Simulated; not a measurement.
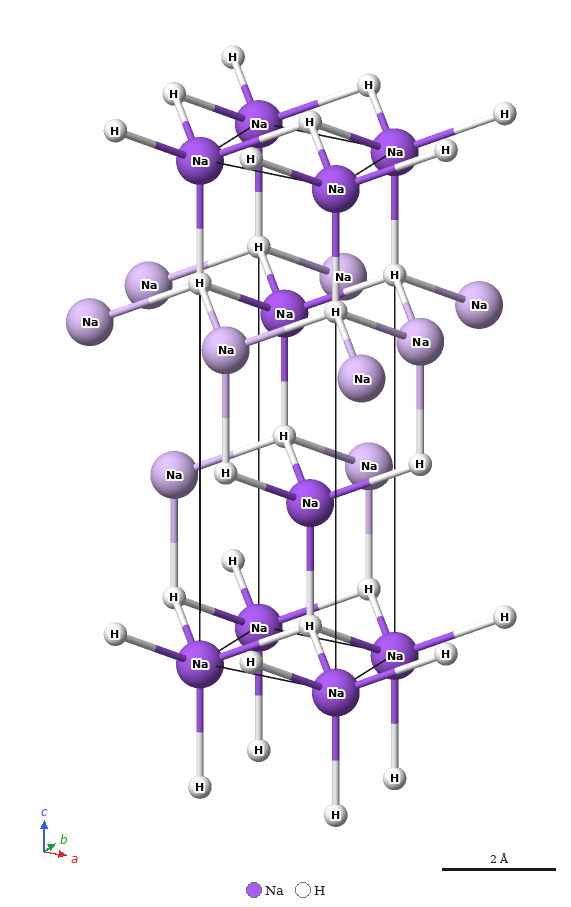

Drawn in the ball-and-stick manner and seen slightly off an axis. The frame is the conventional unit cell; atoms at its boundary are shown with their periodic copies. Bonded neighbours in the next cells are drawn too, in fainter colours.

NaH, space group R3m (No. 160), a = 3.554 Å, b = 3.554 Å, c = 9.134 Å, α = 90.00°, β = 90.00°, γ = 120.00°. The initial geometry was a structure type filled with these elements by a generator (whether the compound takes this form wasn't checked). The cell was then strained or its atoms displaced on purpose. It was run through an electronic-structure code as a DFT input.

This one geometry was computed with an electronic-structure code (DFT, plane waves, PAW) at three levels of theory: HSE06, r2SCAN and PBE. It was relaxed with r2SCAN and then strained.

How does the band gap change with the level of theory?

Answer. PBE: a gap of 3.42 eV, indirect; r2SCAN: a gap of 3.86 eV, indirect; HSE06: a gap of 4.43 eV, indirect.

Collect the results in a table.

Answer.
| level | cutoff (eV) | k-mesh of the run's cell | gap (eV) | pressure (GPa) |
| --- | --- | --- | --- | --- |
| HSE06 | 420 | 6×6×6 | 4.43 | 1.0 |
| r2SCAN | 500 | 8×8×8 | 3.86 | 1.0 |
| PBE | 420 | 8×8×8 | 3.42 | 1.2 |

Gaps are taken on the k-mesh or band path of each run.

Wall times with 2 atoms in the input: PBE single point, 0.79 s; r2SCAN single point, 1.9 s; HSE06 single point, 15 s. They ran on 4 threads (processor not recorded). This isn't a like-for-like benchmark. The program was a development build.
